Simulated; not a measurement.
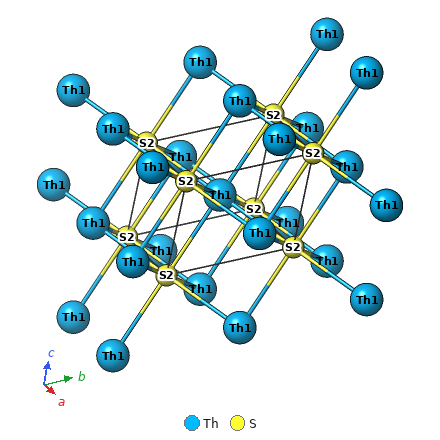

The system is ThS (Fm-3m, No. 225; 2 atoms in the cell); the picture shows the reference structure. The energy is mapped over volume and the cell's shape. Coordinates scanned: (1) volume per atom; (2) length along [111] over the lengths across it, relative to the cubic cell. Nothing is relaxed (symmetry fixes all fractional coordinates). Grid: 9 × 9 points. Points are written as (first, second). All energies are given in meV/atom relative to the lowest grid point. The calculation used an electronic-structure code, DFT PBEsol, scalar-relativistic, plane waves, PAW. Settings: cutoff 420 eV, k-mesh 16×16×16, gaussian smearing 0.15 eV, no spin polarisation.

Its coordinates:

```yaml
crystal:
  lattice:
    - [0.00000, 2.82713, 2.82713]
    - [2.82713, 0.00000, 2.82713]
    - [2.82713, 2.82713, 0.00000]
  atoms:
    - { symbol: Th, position: [0.50000, 0.50000, 0.50000] }
    - { symbol: S, position: [0.00000, 0.00000, 0.00000] }
```

Range: volume per atom from 21.69 to 25.31 Å³; length along [111] over the lengths across it, relative to the cubic cell from 0.886 to 1.128.

**What landscape does the calculation give?**

The lowest grid point is at (22.60 Å³, 1.000). No other kind of well shows on this grid. The highest grid point, (25.31 Å³, 0.886), lies 134 meV/atom above the lowest. Round the minimum the two coordinates are nearly uncoupled.

```csv
"second ↓, first →",21.69,22.14,22.60,23.05,23.50,23.95,24.40,24.86,25.31
1.128,28,18,15,20,31,47,69,95,126
1.095,21,10,7,12,22,39,60,87,117
1.062,18,6,3,7,17,33,55,81,111
1.031,16,4,1,4,14,31,52,78,109
1.000,16,4,0,4,14,30,51,77,108
0.970,16,4,1,4,15,31,52,78,109
0.942,18,6,3,7,18,34,56,82,112
0.913,22,11,9,13,25,41,63,90,120
0.886,31,21,20,25,37,54,76,103,134
```

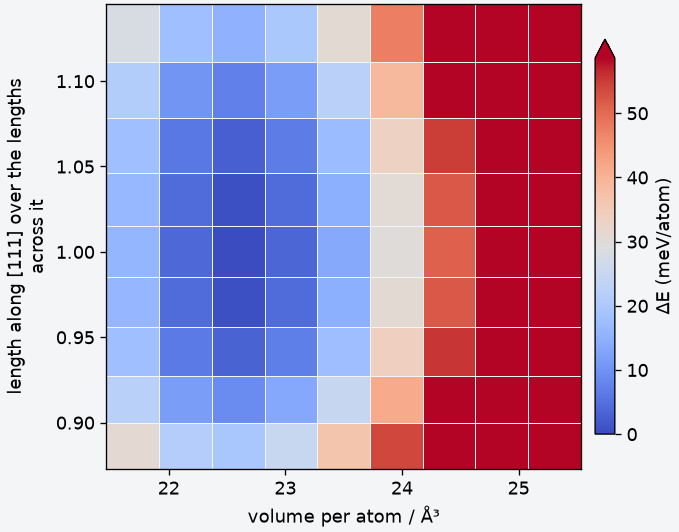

The picture shows one coloured cell a grid point, one colour for all values above the top of the scale.

The whole map (81 points run) took 9.2 min on 2 threads of Arm Neoverse V1 (shared host).
